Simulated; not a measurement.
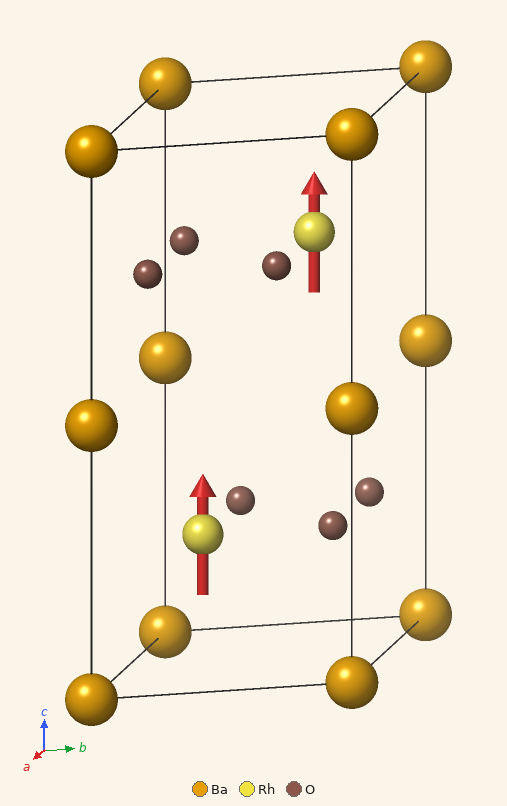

Shown here is a spheres-only view of the crystal, taken slightly off an axis. One simulation cell is framed, with atoms on its boundary repeated. Arrows are the site magnetic moments above 0.25 μB (those induced on non-metal atoms are left out); longer means larger, and red and blue are up and down (without spin-orbit coupling the axis itself is arbitrary).

This is the state reached for BaRhO₃. Run with DFT PBE, scalar-relativistic, plane waves, PAW and these settings: a kinetic-energy cutoff of 420 eV, k-point mesh 12×12×4, Gaussian smearing of 0.1 eV, collinear spins.

Characterise the magnetic order.

Answer. Ferromagnetic (within this cell). Site moments: 2 Rh +0.3 μB. The net spin moment of the whole cell is 2.0 μB, including what lies between the atoms and on sites without an arrow.

Its origin is a textbook structure type filled with these elements (whether it is the usual form wasn't checked). The structure drawn was relaxed with the program, DFT PBE, scalar-relativistic, plane waves, PAW.

The PBE cell relaxation behind this (10 atoms in its input) needed 8 min on one thread of Arm Neoverse V1, with a peak memory of 0.95 GiB. Command: `dft run input.yaml --threads 1 --pin off --max-ram 2560MiB --backend cpu --events-out ev --progress --plain --runs-dir out`. The host was shared, so the time is rough. The program was a development build.
